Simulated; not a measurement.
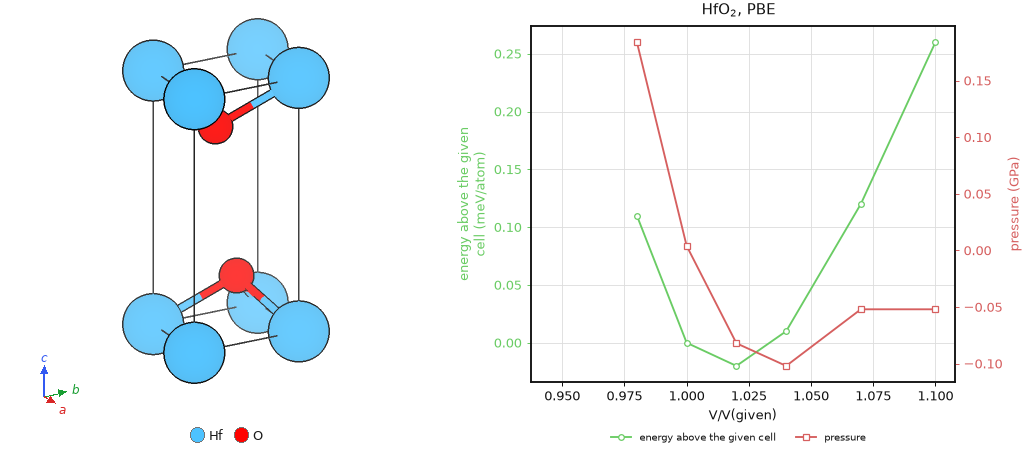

The picture above shows the energy above the given cell and pressure against V/V(given) for HfO₂, space group P-3m1 (No. 164) (cell built by us, not taken from a database). The conventional cell is drawn beside the plot.

Cell as given: a = 3.252 Å, b = 3.252 Å, c = 5.602 Å, α = 90.00°, β = 90.00°, γ = 120.00°; 3 atoms.

Computed with an electronic-structure code: plane-wave density functional theory, PAW datasets, Gaussian smearing 0.05 eV: equation of state, the given cell scaled in volume with shape and atoms relaxed at each volume (as far as symmetry leaves them free). Level: PBE, no spin polarisation.

PAW set soft_2; wave cutoff 420 eV; k mesh 12×12×6.

V(given) is 17.10 Å³/atom.

The points at V/V(given) 0.945 and 0.960 are left out of the plot. What values does the calculation give there?

```json
{"V/V(given)": "0.945", "energy above the given cell (meV/atom)": "0.76", "pressure (GPa)": "0.329"}
{"V/V(given)": "0.960", "energy above the given cell (meV/atom)": "0.42", "pressure (GPa)": "0.268"}
```

Limits of the calculation: no dispersion term, layers or molecules are underbound; no fit given, since scatter or the place of the minimum failed its tests.

Wall-clock times with 3 atoms in the input, where recorded: PBE fixed-volume relaxation (7 runs), 13 to 27 s each; PBE single point, 24 s. They ran on 2 threads of Arm Neoverse V2. Each time covers all that its run computed. The hosts were shared with other jobs. The program was a development build.
